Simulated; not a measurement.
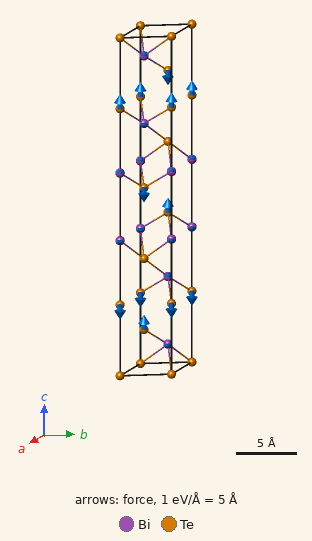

Starting geometry of a crystal of Bi2Te3 (a generated structure, set up in R-3m) with the computed forces as blue arrows. The picture is a ball-and-stick view of the conventional cell (3 times the calculation's cell), seen slightly off an axis. Lengths and directions refer to the drawn axes.

These are results of an electronic-structure code, DFT, PBE, plane-wave PAW, default files, scalar-relativistic, not measurements.

Input
```yaml
crystal:
  lattice:
    - [2.193, 1.2661291403, 9.8606966667]
    - [-2.193, 1.2661291403, 9.8606966667]
    - [0.0, -2.5322582807, 9.8606966667]
  atoms:
    - { symbol: Bi, position: [0.3999813027, 0.3999813027, 0.3999813027] }
    - { symbol: Bi, position: [0.6000186973, 0.6000186973, 0.6000186973] }
    - { symbol: Te, position: [0.0, 0.0, 0.0] }
    - { symbol: Te, position: [0.2097944549, 0.2097944549, 0.2097944549] }
    - { symbol: Te, position: [0.7902055451, 0.7902055451, 0.7902055451] }
kpoints:
  mp_grid: { grid: [12, 12, 12] }
scf:
  occupations: { method: fermi_dirac, width: 0.02 }
hamiltonian:
  xc: pbe
  pseudopotentials: { kind: paw }
output:
  forces: true
  stress: true
  populations: true
  efg: { quadrupole_moments_barn: { Bi: -0.516 }, contact_densities: true }
relax:
  f_tol: 0.02
  max_steps: 60
```

Run as
```bash
dft run input.yaml --threads 1 --pin off --max-ram 3072MiB --backend cpu --events-out ev --progress --plain --runs-dir out
```

Question: Is this structure relaxed? If not, where do the atoms go?

Answer: It isn't relaxed: the largest force vector, on Te atoms, is 0.26 eV/Å. The final displacements follow the starting forces only in part (cosine between the two patterns 0.79). The largest moves, 0.058 Å, are those of Te4 and Te5. Te5 goes along +c. By element the largest moves are Te 0.058 Å, Bi 0.024 Å. The cell stays as it was. Some distances before and after: Bi1–Te5 3.041 → 3.059 Å, Bi1–Te3 3.209 → 3.224 Å. The space group stays R-3m (No. 166). After 2 accepted moves (3 points after the start) the energy has fallen by 2.6 meV per atom. Largest force component: 0.26 eV/Å at the start, 0.016 eV/Å at the end. 1 step only repeated the SCF at the same geometry. Cost: 4.2 min on 1 thread of Intel(R) Xeon(R) Platinum 8259CL CPU @ 2.50GHz (Skylake/Cascade Lake) (shared host), peak memory 1.4 GiB.
